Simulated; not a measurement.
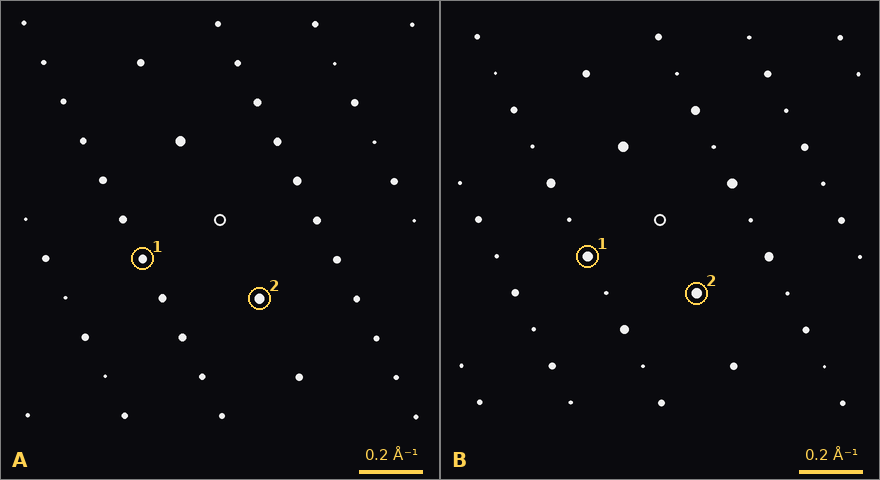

Kinematic electron diffraction patterns (120 kV, B = 0.5 Å², same scale) along [110] of the run's own cell, for the start and the end of one relaxation of BN with the program, DFT PBE, scalar-relativistic, plane waves, PAW. k mesh 10×10×4. The start is a generated model structure, and the relaxation ends in the nearest stationary point of its symmetry, not necessarily the ground state. Spot 1 is -1 1 0 and spot 2 is 0 0 2 in both.

Start structure:

```yaml
crystal:
  lattice:
    - [1.31232, -3.60289, 0.00000]
    - [1.31232, 3.60289, 0.00000]
    - [0.00000, 0.00000, 7.08174]
  atoms:
    - { symbol: B, position: [0.80747, 0.19253, 0.25000] }
    - { symbol: B, position: [0.19253, 0.80747, 0.75000] }
    - { symbol: N, position: [0.69243, 0.30757, 0.75000] }
    - { symbol: N, position: [0.30757, 0.69243, 0.25000] }
```

**Which pattern belongs to the start structure, and which to the relaxed one?**

A is the start: its cell gives d(1) = 3.603 Å, d(2) = 3.541 Å and an angle of 90.0°. B is the relaxed structure, with d(1) = 3.851 Å (+6.9 %), d(2) = 3.803 Å (+7.4 %) and 90.0°.

**Name reflections whose intensity changes strongly on relaxation.**

2 -2 0 goes from 0.44 to 29 % of the strongest spot; 2 -2 2 goes from 0.32 to 21 % of the strongest spot; 1 -1 1 goes from 39 to 1.8 % of the strongest spot.

**Summarise the relaxation behind the change.**

The volume changed by +14.7 % to 19.21 Å³ an atom; with the mean shift removed, the atoms moved by up to 0.36 Å relative to the cell; the space group stayed Cmcm (No. 63); the free energy fell by 2.3 meV an atom. Relaxed cell: a = 4.068 Å, b = 4.068 Å, c = 7.607 Å, α = 90.00°, β = 90.00°, γ = 142.38°.

The PBE cell relaxation behind this (4 atoms in its input) needed 1.7 min of wall time on one thread of Arm Neoverse V1, with a peak memory of 0.41 GiB. Command: `dft run input.yaml --threads 1 --pin off --max-ram 2560MiB --backend cpu --events-out ev --progress --plain --runs-dir out`. The host was shared, so the time is rough. The program was a development build.
